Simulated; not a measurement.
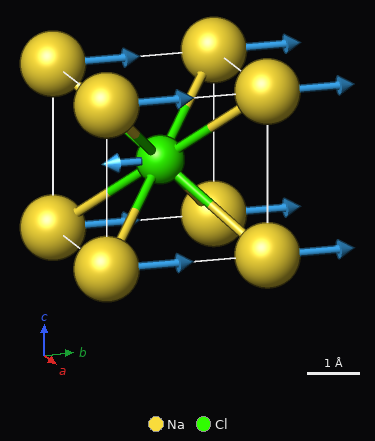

The lowest optical mode of a crystal of NaCl (a generated structure) at a fixed volume, space group Pm-3m (No. 221), at the zone centre. The blue arrows give the relative displacements of the atoms. Style: ball-and-stick. Shown: the cell of the calculation, slightly off an axis.

Method: DFT LDA, scalar-relativistic, plane waves, PAW.

The input:
```yaml
crystal:
  lattice:
    - [3.295, 0.0, 0.0]
    - [0.0, 3.295, 0.0]
    - [0.0, 0.0, 3.295]
  atoms:
    - { symbol: Na, position: [0.0, 0.0, 0.0] }
    - { symbol: Cl, position: [0.5, 0.5, 0.5] }
basis:
  ecutwfc: 420
kpoints:
  mp_grid: { grid: [8, 8, 8] }
hamiltonian:
  xc: lda
scf:
  occupations: { method: fixed }
output:
  eigenvalues: true
phonons:
  method: dfpt
  dielectric: true
  rigid_motions: translations
  eigenvectors: true
```

Launched with:
```bash
dft run input.yaml --threads 1 --pin off --max-ram 1228MiB --backend cpu --events-out ev --progress --plain --runs-dir out
```

Frequencies are those without the non-analytic (LO–TO) term.

Is this crystal at a minimum with respect to the drawn distortion?

Yes: this softest mode has a real frequency, and so have all others here. That speaks for this wave vector alone: the rest of the zone isn't judged here. This is the T₁u mode (triply degenerate; one member of the set is drawn) at 145 cm⁻¹, the only optical level, infrared-active by symmetry. The Na sublattice moves against the Cl sublattice, along b; the kinetic energy is shared as Na 61 %, Cl 39 %. Its infrared intensity is 6.5 (D/Å)²/amu for the set. The value is the transverse one; the longitudinal partner lies at 255 cm⁻¹.

Cost: the LDA phonon run behind this took 9.7 s on one thread (processor not recorded). The program was a development build.
